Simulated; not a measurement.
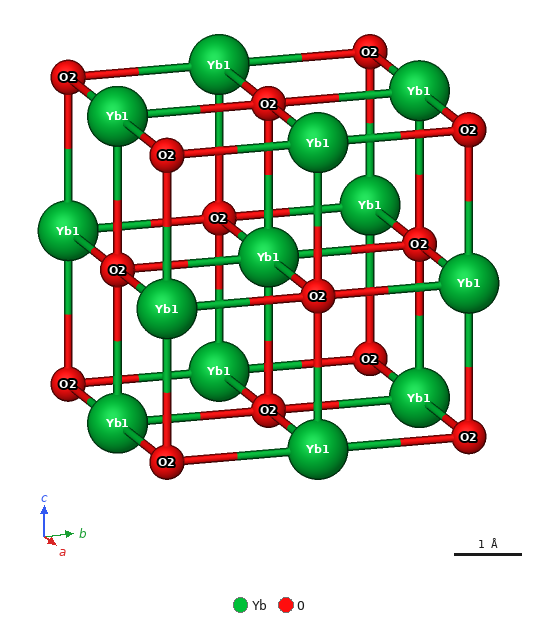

Fig. 1: The structure (ball-and-stick view of the cell 4 times as large as that of the calculation, set on its symmetry axes, seen slightly off an axis; atoms are numbered from 1 in the order of the input).

## YbO: single-point calculation

System: YbO (Fm-3m, 2 atoms in the cell).
Method: DFT, r2SCAN, plane waves, PAW, no spin polarisation.

The structure was built on a prototype by a generator; it need not be a known phase. Figures and captions count atoms from 1; the log counts them from 0 in places.

## Input file
```yaml
crystal:
  lattice:
    - [0.0, 2.3853565746, 2.3853565746]
    - [2.3853565746, 0.0, 2.3853565746]
    - [2.3853565746, 2.3853565746, 0.0]
  atoms:
    - { symbol: Yb, position: [0.5, 0.5, 0.5] }
    - { symbol: O, position: [0.0, 0.0, 0.0] }
basis:
  ecutwfc: 500
  ecutrho_ratio: 4
kpoints:
  mp_grid: { grid: [18, 18, 18] }
hamiltonian:
  xc: r2scan
scf:
  occupations: { method: tetrahedron }
output:
  forces: true
  stress: true
  write_density: true
  write_potential: true
  elf: true
  volumetric_format: npy
```

Machine: 2 threads of Arm Neoverse V1, 24 GiB of memory available, shared host.

Launched with:
```bash
dft run input.yaml --threads 2 --pin off --max-ram 2662MiB --backend cpu --events-out ev --progress --plain --runs-dir out
```

## The program's output
```
Warning: output.forces, output.stress, relax.cell or npt_langevin: where a Kohn–Sham band that disperses or a degenerate level is filled in part under the method tetrahedron, the forces or the stress that this run publishes need not agree with its energy (scf.occupations.method in the input reference, under Limitations); prefer a smearing scheme for the forces or the stress
Engine: dft, aarch64-unknown-linux-gnu
Pseudopotentials: kind: paw
Pseudopotential: Yb, paw, valence charge 24, recommended cutoff 500 eV (meta_gga), Yb.paw
Pseudopotential: O, paw, valence charge 6, recommended cutoff 500 eV (meta_gga), O.paw
Functional definition: r2SCAN
  parameter k0 = 0.174
  parameter k1 = 0.065
  parameter a1 = 4.9479
  exchange = r2scan_x(k0 = k0, k1 = k1, a1 = a1)
  correlation = r2scan_c
Crystal: 2 atoms, lattice volume = 27.145 Å³
Basis set: ecut = 500 eV, 701 PW (Γ), exchange–correlation on 100×100×100 points (64 copies of the dense FFT grid, shifted against one another)
Bands: 19, of which v1, the nominal top of the filled ones, is band 15 counted from 1 (14 counted from 0)
Symmetry: 48 space group operations
Space group: Fm-3m (ITA 225), of the structure as read, at distance tolerance 3.0e-5 Å
k-points: 195 of 5832
Non-local potential: Yb, projectors of the file, l = 0: 3, l = 1: 2, l = 2: 2, l = 3: 3
Non-local potential: O, projectors of the file, l = 0: 2, l = 1: 2, l = 2: 1
PAW form: soft (Blöchl's): semilocal exchange-correlation on the pseudo side does not see the compensation charge
PAW frozen core: Yb, regenerated for the run's functional (the file was generated under x = pbe(κ = 0.804, μ = 0.2195149727645171), c = pbe(β = 0.06672455060314922))
PAW frozen core: O, regenerated for the run's functional (the file was generated under x = pbe(κ = 0.804, μ = 0.2195149727645171), c = pbe(β = 0.06672455060314922))
PAW one-centre angular grid: Yb, 2702 points (default); XC on 160 Gauss nodes
PAW one-centre angular grid: O, 302 points (default); XC on 160 Gauss nodes
Initial density: superposition of atomic densities (chi_scale 0.1, normalization cell)
Initial wavefunctions: pseudopotential atomic-orbital guess
Functional: x = r2scan, c = r2scan; τ floored in thin density (d = 2e-4 eV/Å³)
SCF iter   1: F=—  HF=-14379.305300 eV  |F-HF|=—  |Δ(HF+E_count)|=         —  Δρ=1.30e-1  dr2=5.39e0  dr2_τ=4.31e-1  ethr=3.10e-3  ⟨swp⟩=5.4  Hψ=21578  notcnv=0
preconditioner: auto → Kerker (q_TF=auto, 2.774 Å⁻¹)  [metal: no gap  n_scr=14 (ndim 8)  ℏωp=37.7 eV  f_vac=0.000]
SCF iter   2: F=—  HF=-14378.177828 eV  |F-HF|=—  |Δ(HF+E_count)|=    1.13e0  Δρ=4.81e-2  dr2=6.50e-1  dr2_τ=1.00e-1  ethr=3.10e-3  ⟨swp⟩=3.2  Hψ=8907  notcnv=0
SCF iter   3: F=—  HF=-14378.378653 eV  |F-HF|=—  |Δ(HF+E_count)|=   2.01e-1  Δρ=7.99e-2  dr2=1.37e0  dr2_τ=1.71e-2  ethr=2.17e-3  ⟨swp⟩=3.7  Hψ=10489  notcnv=0  defer=2  recentre
SCF iter   4: F=—  HF=-14378.187347 eV  |F-HF|=—  |Δ(HF+E_count)|=   1.91e-1  Δρ=4.17e-2  dr2=3.06e-1  dr2_τ=9.63e-3  ethr=2.17e-3  ⟨swp⟩=3.5  Hψ=8714  notcnv=0  defer=2
SCF iter   5: F=—  HF=-14378.171027 eV  |F-HF|=—  |Δ(HF+E_count)|=   1.63e-2  Δρ=1.74e-2  dr2=6.20e-2  dr2_τ=8.56e-4  ethr=1.02e-3  ⟨swp⟩=3.0  Hψ=7861  notcnv=0
SCF iter   6: F=—  HF=-14378.168651 eV  |F-HF|=—  |Δ(HF+E_count)|=   2.38e-3  Δρ=7.07e-3  dr2=5.97e-3  dr2_τ=1.04e-3  ethr=2.07e-4  ⟨swp⟩=3.0  Hψ=7036  notcnv=0
SCF iter   7: F=—  HF=-14378.169800 eV  |F-HF|=—  |Δ(HF+E_count)|=   1.15e-3  Δρ=1.75e-3  dr2=4.52e-4  dr2_τ=3.20e-5  ethr=1.99e-5  ⟨swp⟩=2.9  Hψ=8822  notcnv=0
SCF iter   8: F=—  HF=-14378.170413 eV  |F-HF|=—  |Δ(HF+E_count)|=   6.13e-4  Δρ=4.58e-4  dr2=5.05e-5  dr2_τ=1.13e-5  ethr=1.51e-6  ⟨swp⟩=3.2  Hψ=9103  notcnv=0
SCF iter   9: F=—  HF=-14378.170435 eV  |F-HF|=—  |Δ(HF+E_count)|=   2.21e-5  Δρ=9.29e-5  dr2=1.71e-6  dr2_τ=4.29e-7  ethr=1.68e-7  ⟨swp⟩=3.3  Hψ=7290  notcnv=0
SCF iter  10: F=—  HF=-14378.170437 eV  |F-HF|=—  |Δ(HF+E_count)|=   1.83e-6  Δρ=5.24e-5  dr2=6.65e-7  dr2_τ=3.79e-9  ethr=5.70e-9  ⟨swp⟩=3.8  Hψ=8424  notcnv=0
SCF iter  11: F=-14378.170437 eV  HF=-14378.170437 eV  |F-HF|=6.02e-10  |Δ(HF+E_count)|=   1.83e-7  Δρ=5.64e-6  dr2=4.69e-9  dr2_τ=1.17e-9  ethr=3.33e-10  ⟨swp⟩=8.8  Hψ=31743  notcnv=0
SCF 1 converged in 11 iterations: F = -14378.170437 eV  dr2 = 4.69e-9
  greatest PAW one-centre occupation: 0.996 electrons in one spin orbital (limit 2), on the Yb atom at site 0 (counted from 0), in its partial waves of l = 0
```

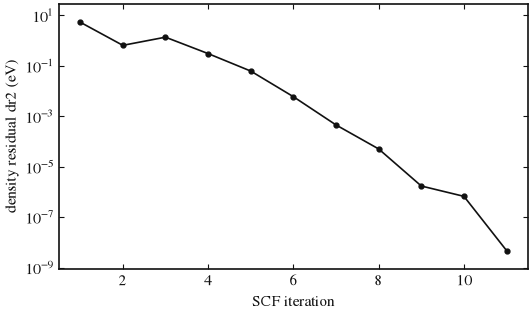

Fig. 2: Convergence of the self-consistent field: density residual dr2 against the SCF iteration. The residual comes down, with one marked jump up, by a factor of about 2, at step 3.

```
SCF converged after 11 iterations
Stability not checked: this state was not tested for a lower state beside it, because cold or Methfessel-Paxton smearing, or corrected tetrahedra, fill the levels in a way that the test cannot read (fill_not_monotonic; see scf.lower_state_search)
Free energy (F): -14378.170437 eV
Harris-Foulkes:  -14378.170437 eV  (|F-HF|=6.02e-10)
Internal energy: -14378.170428 eV  (E = F + TS)
E sigma→0 (E₀):  -14378.170437 eV
Entropy (-TS):   -0.000009 eV (-0.005 meV/atom)
Fermi energy:    17.821721 eV
--- Per-component energies (eV) ---
  E_band       = 196.474035
  E_kinetic    = 539.630753
  E_local      = -5379.296975  (includes V_loc(G=0)·N_el)
  E_nonlocal   = 587.637597
  E_hartree    = 2340.798315
  E_xc         = -238.336506
  E_vxc        = -340.530850  (∫ρ·V_xc dr)
  E_paw        = -7521.141833  (= ΣΔE_a)
  E_vpaw       = 86.415612  (= ΣTr[D̂ρ^β])
  E_aug_tail   = 0.000963  (compensation charges beyond the density's cutoff)
  E_vtau       = 21.018731  (kinetic-family band-sum trace: ∫τ·v_τ [+ j·A + Jᵃ·Aᵃ] dr)
  E_ewald      = -4708.280007
  E_core_change = 0.817265  (= ΣΔE_core)
  E_smearing   = -0.000009  (= −TS)
  E_closure    = -0.000000  (closes the sum)
  Σ components = -14378.170437   (vs F -14378.170437, Δ=0.00e0)
--- Forces (eV/Å), atoms counted from 1 ---
  atom   1  Yb     0.00000000    -0.00000000     0.00000000
  atom   2  O     -0.00000000     0.00000000     0.00000000
  max |Σ_I F_I| component: 7.03e-29 eV/Å
--- Stress (GPa, compression-positive) ---
        0.014144       0.000000       0.000000
       -0.000000       0.014144       0.000000
       -0.000000       0.000000       0.014144
  P = ⅓ Tr σ = 0.0141 GPa (0.141 kbar)
--- Band table (eV; the first three rows and the last of 195) ---
  k-point 0: bands = ["-35.3179", "-6.7847", "-6.7847", "-6.7847", "-3.5990", "12.8223", "12.8223", "12.8223", "17.2847", "17.5871", "17.5871", "17.5871", "17.8512", "17.8512", "17.8512", "17.9332", "20.5112", "20.5112", "20.5112"]
  k-point 1: bands = ["-35.3158", "-6.8517", "-6.7871", "-6.7871", "-3.5293", "12.6953", "12.7795", "12.7795", "17.2832", "17.5778", "17.5778", "17.5874", "17.8049", "17.8342", "17.8342", "18.1437", "20.4985", "20.5955", "20.5955"]
  k-point 2: bands = ["-35.3099", "-7.0306", "-6.7940", "-6.7940", "-3.3427", "12.3618", "12.6590", "12.6590", "17.2799", "17.5526", "17.5526", "17.5880", "17.7533", "17.7905", "17.7905", "18.6459", "20.4782", "20.8400", "20.8400"]
  k-point 194: bands = ["-35.2274", "-7.4361", "-7.3818", "-7.3439", "-2.8026", "11.5126", "12.2358", "12.2995", "17.3674", "17.3907", "17.4739", "17.4796", "17.5489", "17.5695", "17.5875", "20.0407", "21.2147", "24.0995", "26.5141"]
```

## File rho_z.tsv
```
# z_ang	rho[e/angstrom^3]
# format = dft-planar-average/11
# lattice	0.000000000	2.385356575	2.385356575
# lattice	2.385356575	0.000000000	2.385356575
# lattice	2.385356575	2.385356575	0.000000000
# sites	2
# site	70	2.385356575	2.385356575	2.385356575
# site	8	0.000000000	0.000000000	0.000000000
0.000000	7.708912e-1
0.134936	7.455042e-1
0.269872	6.757093e-1
0.404808	5.821891e-1
0.539745	4.982831e-1
0.674681	4.617507e-1
0.809617	5.067004e-1
0.944553	6.634240e-1
1.079489	9.579874e-1
1.214425	1.390634e0
1.349361	1.904146e0
1.484298	2.377723e0
1.619234	2.665201e0
1.754170	2.665201e0
1.889106	2.377723e0
2.024042	1.904146e0
2.158978	1.390634e0
2.293914	9.579874e-1
2.428851	6.634240e-1
2.563787	5.067004e-1
2.698723	4.617507e-1
2.833659	4.982831e-1
2.968595	5.821891e-1
3.103531	6.757093e-1
3.238467	7.455042e-1
```

## File v_z.tsv
```
# z_ang	v_es[eV]	v_tot[eV]
# format = dft-planar-average/11
# xc	r2scan
# density_cutoff_ev	2000
# datasets	Yb=:simpson_from_first_knot:soft:shift=0	O=:simpson_from_first_knot:soft:shift=0
# lattice	0.000000000	2.385356575	2.385356575
# lattice	2.385356575	0.000000000	2.385356575
# lattice	2.385356575	2.385356575	0.000000000
# sites	2
# site	70	2.385356575	2.385356575	2.385356575
# site	8	0.000000000	0.000000000	0.000000000
0.000000	1.099986e1	-9.147196e-1
0.134936	1.112136e1	-7.629859e-1
0.269872	1.143665e1	-2.834016e-1
0.404808	1.169721e1	1.607762e-1
0.539745	1.167739e1	2.254515e-1
0.674681	1.134197e1	-9.476641e-2
0.809617	1.058363e1	-9.668452e-1
0.944553	9.132827e0	-2.649192e0
1.079489	7.291810e0	-4.824577e0
1.214425	5.508156e0	-6.901266e0
1.349361	3.932593e0	-8.725693e0
1.484298	2.755148e0	-1.018870e1
1.619234	2.124136e0	-1.094018e1
1.754170	2.124136e0	-1.094018e1
1.889106	2.755148e0	-1.018870e1
2.024042	3.932593e0	-8.725693e0
2.158978	5.508156e0	-6.901266e0
2.293914	7.291810e0	-4.824577e0
2.428851	9.132827e0	-2.649192e0
2.563787	1.058363e1	-9.668452e-1
2.698723	1.134197e1	-9.476641e-2
2.833659	1.167739e1	2.254515e-1
2.968595	1.169721e1	1.607762e-1
3.103531	1.143665e1	-2.834016e-1
3.238467	1.112136e1	-7.629859e-1
```

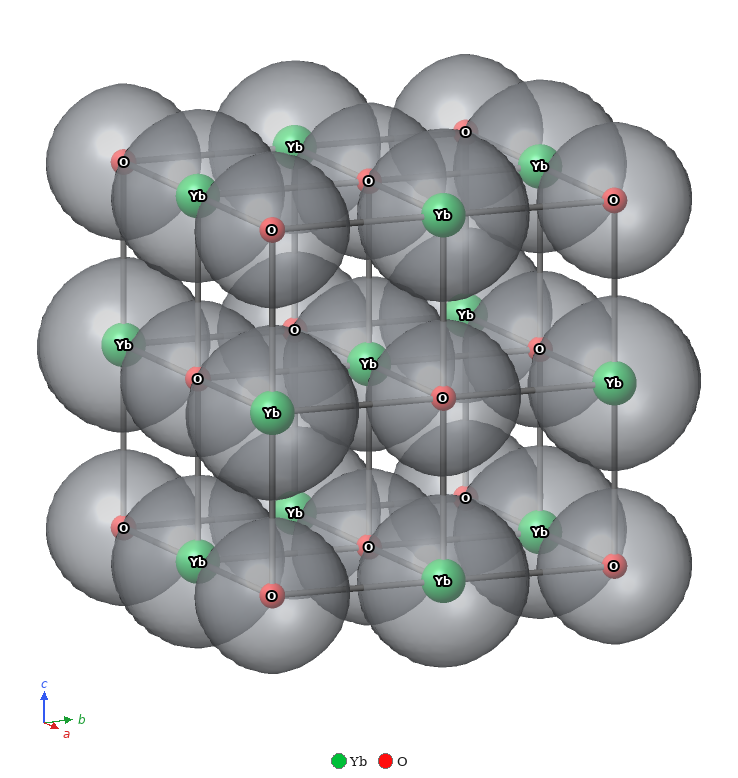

Fig. 3: Isosurface of the valence pseudo-density at 0.4 e/Å³ (grey), seen slightly off an axis. Sticks mark near contacts. The outline is the cell set on symmetry axes. At this value the density breaks into separate islands; it holds about 90 % of the electrons treated as valence (semicore included). It is pinched off along the Yb–O (2.39 Å) contacts. On the grid the lowest density along these lines, outside the cores, is 0.33 e/Å³ (Yb–O, 2.39 Å). The fields are those of the smooth PAW valence density.

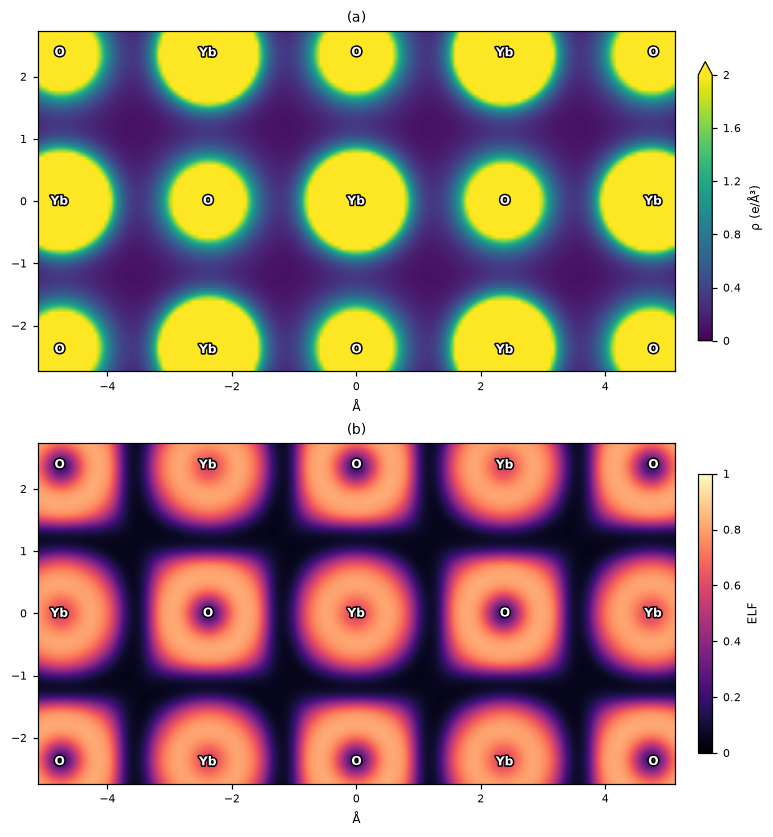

Fig. 4: (a) valence pseudo-density; (b) ELF on the (010) plane of the conventional cell. Yb–O (2.39 Å): ρ is about 0.34 e/Å³ halfway; the ELF is about 0.10 at the midpoint (ionic bonding with no shared pair). Away from the nuclei the density in this plane falls to 0.09 e/Å³ at its lowest. The strong features right at Yb lie inside the PAW spheres (semicore, d or f shells) and say nothing about bonding.

## Key numbers

| quantity | value |
| --- | --- |
| outcome | converged |
| space group (tolerance 0.01 Å) | Fm-3m (225) |
| electrons treated | 30 |
| free energy | −14378.1704 eV |
| Fermi energy | 17.822 eV |
| pressure | 0.01 GPa |
| largest force (length of the vector) | under 0.001 eV/Å |
| wall time | 13 s (CPU time 26 s) |
| peak memory | 0.45 GiB |

## Remarks

Settings noted for this run: scf.occupations.width = null, scf.occupations.method = "tetrahedron", kpoints.mp_grid.grid = [18, 18, 18]. Warnings of the run: forces and stress from tetrahedron occupations may miss the slope of the energy.
